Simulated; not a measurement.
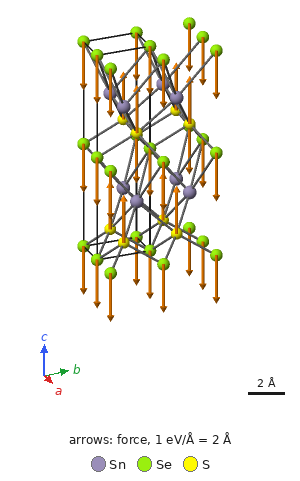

Starting geometry of crystalline SnSeS (built on the NaSnP-186 type type) with the computed forces as orange arrows. The picture is a ball-and-stick view of the cell of the calculation, repeated 2 × 2 × 1 with one cell outlined, seen slightly off an axis.

The calculation used DFT, PBEsol, plane waves, PAW.

Input
```yaml
crystal:
  lattice:
    - [3.92644754, 0.0, 0.0]
    - [-1.96322377, 3.40040332, 0.0]
    - [0.0, 0.0, 11.67306194]
  atoms:
    - { symbol: Sn, position: [0.33333333, 0.66666667, 0.2776651] }
    - { symbol: Sn, position: [0.66666667, 0.33333333, 0.7776651] }
    - { symbol: Se, position: [0.0, 0.0, 0.00021887] }
    - { symbol: Se, position: [0.0, 0.0, 0.50021887] }
    - { symbol: S, position: [0.33333333, 0.66666667, 0.61291703] }
    - { symbol: S, position: [0.66666667, 0.33333333, 0.11291703] }
kpoints:
  mp_grid: { grid: [6, 6, 2] }
hamiltonian:
  xc: pbesol
scf:
  occupations: { method: fermi_dirac, width: 0.03 }
relax:
  f_tol: 0.01
  cell: {}
  max_steps: 120
```

Run as
```bash
dft run input.yaml --threads 2 --pin off --max-ram 2211MiB --backend cpu --events-out ev --progress --plain --runs-dir out
```

**Is this structure relaxed? If not, where do the atoms go?**

It isn't relaxed: the largest force vector, on Se atoms, is 1.39 eV/Å. The atoms end up moving mostly along the starting forces (cosine between the two patterns 0.98). The largest moves relative to the cell, 0.91 Å, are those of Se3 and Se4. Se3 goes along −c. By element the largest moves are Se 0.91 Å, S 0.72 Å, Sn 0.19 Å. The volume changes by −6.0 %, with a = b 3.926 → 3.739 Å (−4.8 %), c 11.673 → 12.102 Å (+3.7 %). Among the contacts that change: Se3–S6 2.621 → 3.691 Å, Sn1–Se4 3.448 → 2.687 Å, Sn1–S6 2.973 → 2.604 Å. Bonds break: Se3–S6 (2.62 → 3.69 Å), Se4–S5 (2.62 → 3.69 Å). Bond angles that change, for instance: Sn1–S6–Sn1 82.7° → 91.8°, S6–Sn1–S6 82.7° → 91.8°. The space group stays P6_3mc (No. 186). After 10 accepted moves (13 points after the start) the energy has fallen by 4.301 eV per cell of the calculation. The largest force component goes from 1.4 to 0.001 eV/Å. The pressure goes from −4.13 to 0.01 GPa. The line search rejected the trial step at point 9 of the run, counted from 0. The SCF was repeated twice at an unchanged geometry on a basis and grid sized afresh for the cell, which shifted the energy by 1.7 meV per cell of the calculation at most.

The PBEsol relaxation behind this (6 atoms in its input) took 48 s (wall time) on 2 threads of Intel Xeon Platinum 8488C (Sapphire Rapids), with a peak memory of 0.49 GiB. The host was shared, so the time is rough. The program was a development build.
